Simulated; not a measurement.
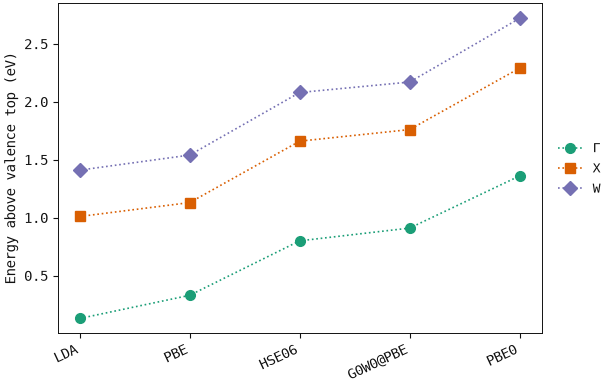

Lowest conduction level at each named k point, counted from the valence-band top at X, by several methods on one cell of Cs$_{3}$Bi, space group Fm-3m, 4 atoms in the primitive cell, relaxed with r2SCAN; cubic a = 9.360 Å. All runs are without spin-orbit coupling and carry no moments.

Does G0W0@PBE shift these levels rigidly from PBE?

Answer. The shifts are +0.58 eV at Γ, +0.63 eV at X and +0.63 eV at W, and at points that aren't plotted +0.69 eV (L): over the named points that both runs hold, a spread of 0.11 eV on a mean of 0.63 eV, so one shift describes them only roughly.

How do the methods rank at Γ?

Answer. From low to high: LDA 0.13, PBE 0.33, HSE06 0.80, G0W0@PBE 0.91, PBE0 1.36 eV.

Do the methods agree on which of these conduction levels is lowest?

Answer. Yes: all put it at Γ.

```
  method  program  Γ (eV)  X (eV)  W (eV)
     LDA  unnamed    0.13    1.01    1.41
     PBE  unnamed    0.33    1.13    1.54
   HSE06  unnamed    0.80    1.66    2.08
G0W0@PBE  unnamed    0.91    1.76    2.17
    PBE0  unnamed    1.36    2.29    2.72
```

Settings. LDA: built-in PAW set, 6×6×6 k mesh, 420 eV cutoff, fixed occupations. PBE: built-in PAW set, 6×6×6 k mesh, 420 eV cutoff, Fermi-Dirac smearing of 0.02 eV. HSE06: built-in PAW set, 4×4×4 k mesh, 420 eV cutoff, fixed occupations. G0W0@PBE: PBE, built-in PAW set, 4×4×4 k mesh, 420 eV cutoff, fixed occupations, G0W0 with empty bands 612, screening cutoff 120 eV and frequency treatment contour deformation. PBE0: built-in PAW set, 4×4×4 k mesh, 420 eV cutoff, fixed occupations.

These are five of the 7 methods that were run on this cell. The cell was built by a generator and needn't be a form met in nature. Spin-orbit coupling is left out, which matters for Bi and Cs. LDA, HSE06 and PBE0: the PAW data sets were made with another functional. G0W0@PBE: the GW screening of so narrow a gap isn't settled on this k mesh. The GW values are at finite bands, cutoffs and mesh, short of the basis limit.

Time and hardware: 5 timed runs behind this (inputs of 4 atoms) needed 2 s to 4 min of wall time each (median 86 s), on 2 to 4 threads of Arm Neoverse V2 or Intel Xeon 6975P-C (Granite Rapids). Among them: PBE single point, 2 s on 4 threads; LDA single point, 2.1 s on 2 threads; HSE06 single point, 86 s on 4 threads; PBE0 single point, 1.9 min on 2 threads. Launch command of the longest: `dft run input.yaml --threads 2 --pin off --max-ram 2211MiB --backend cpu --events-out ev --progress --plain --runs-dir out`. Each time covers all that its run computed. The hosts were shared with other jobs. The program was a development build.
